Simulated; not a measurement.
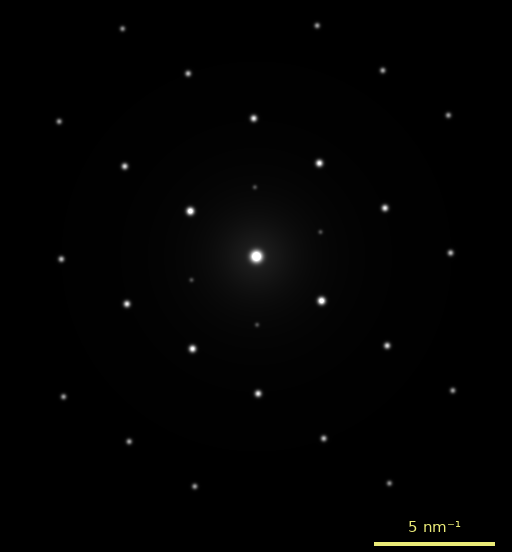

The pattern is a kinematic simulation for 300 kV electrons (no multiple scattering; isotropic B = 0.5 Å²).

It belongs to CdTe, space group Fm-3m (No. 225), a = 6.00 Å. Structure: the input geometry of an electronic-structure calculation (not necessarily at equilibrium).

Question: Determine the zone axis from the geometry of the pattern.

Answer: The spots form a centred rectangular net with both shortest vectors at d = 3.46 Å, 70.5° apart. They index as -1 1 -1 (weak) and -1 1 1 (weak), so the zone axis is [110] (or an equivalent direction of <110>).

Question: List the strongest reflections.

Answer: Strongest reflections with d > 1.00 Å, one of each family (|F|² from tabulated Gaussian fits of the electron scattering factors, times a small damping for the curvature of the Ewald sphere):

```json
{"hkl": "0 0 2", "d (Å)": "2.998", "I (strongest = 100)": "100"}
{"hkl": "2 -2 0", "d (Å)": "2.120", "I (strongest = 100)": "58"}
{"hkl": "2 -2 2", "d (Å)": "1.731", "I (strongest = 100)": "39"}
{"hkl": "0 0 4", "d (Å)": "1.499", "I (strongest = 100)": "28"}
{"hkl": "2 -2 4", "d (Å)": "1.224", "I (strongest = 100)": "17"}
{"hkl": "4 -4 0", "d (Å)": "1.060", "I (strongest = 100)": "11"}
```

Run time: the PBEsol single point behind this (2 atoms in its input) took 3.4 s of wall time on 4 threads (processor not recorded). The program was a development build.
